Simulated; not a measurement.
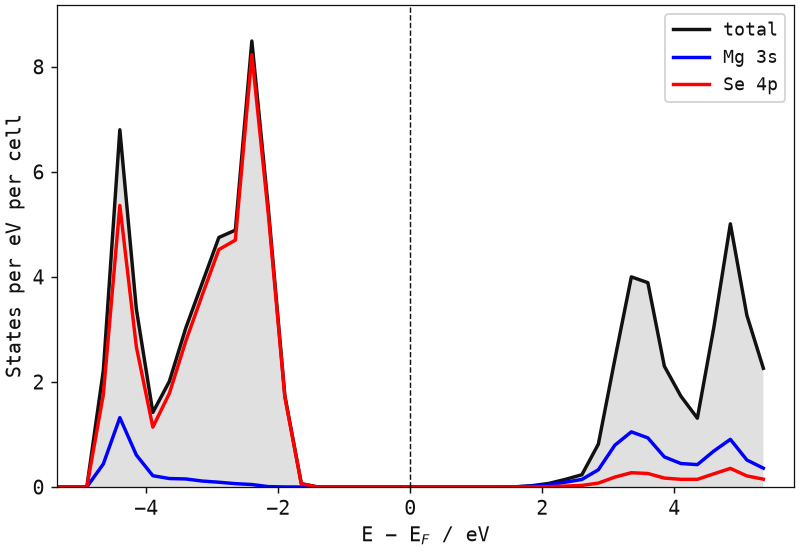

Describe the figure.

Density of states of MgSe, space group P6_3mc, 4 atoms in the cell, a structure borrowed from another compound. Computed with an electronic-structure code: DFT with r2SCAN, PAW plane waves, no spin polarisation, 7×7×4 k mesh. Energies are counted from the Fermi level. The partial curves are projected on Löwdin-orthogonalised atomic shells; they sum to less than the total at higher energies, where shells without a projector contribute.

There is a gap; over the k points computed it is 3.13 eV. By projected weight, the top eV of the valence band is Se 4p almost alone. The upper group of valence states starts about 3.0 eV under the valence-band top (which lies at −1.7 eV on this axis), with a gap beneath it; it holds about 12 electrons a cell.

The structure was built from a prototype or by substitution, so it need not be a known phase.

Time and hardware: the run behind this (4 atoms in its input) needed 36 s of wall time on one thread (processor not recorded). The program was a development build.
